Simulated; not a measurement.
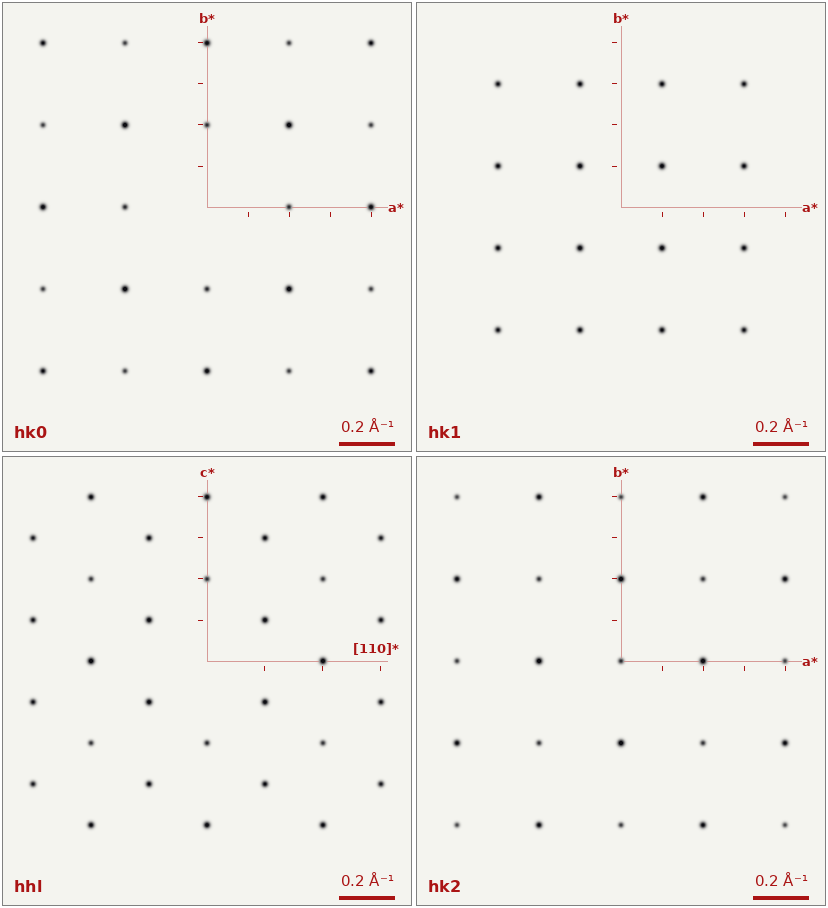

Simulated precession-type sections (X-rays; kinematic intensities, B = 0.5 Å²). The ticks mark integer indices of the conventional cell.

Question: What cell do the layers give?

Answer: a* = 0.151, b* = 0.151, c* = 0.151 Å⁻¹; the cell is cubic with a = 6.63 Å.

Question: Which reflection conditions do the layers show?

Answer: Reflections are present only under these conditions. hkl: h + k = 2n, h + l = 2n; hk0: h = 2n, k = 2n; hhl: h + l = 2n; h00: h = 2n. The lattice is face-centred (F).

Question: Which space groups fit?

Answer: The intensities have Laue symmetry m-3m (the hk0 layer shows 4mm, hk1 shows 4mm). With these conditions the candidates are F432 (No. 209), F-43m (No. 216), Fm-3m (No. 225). Diffraction geometry alone does not choose among them; the structure has F-43m. The compound is ThAs. Structure: the input geometry of an electronic-structure calculation (not necessarily at equilibrium); the starting structure was generated, so it need not be a known form of this composition.

The PBE single point behind this (2 atoms in its input) needed 35 s of wall time on 2 threads (processor not recorded). The program was a development build.
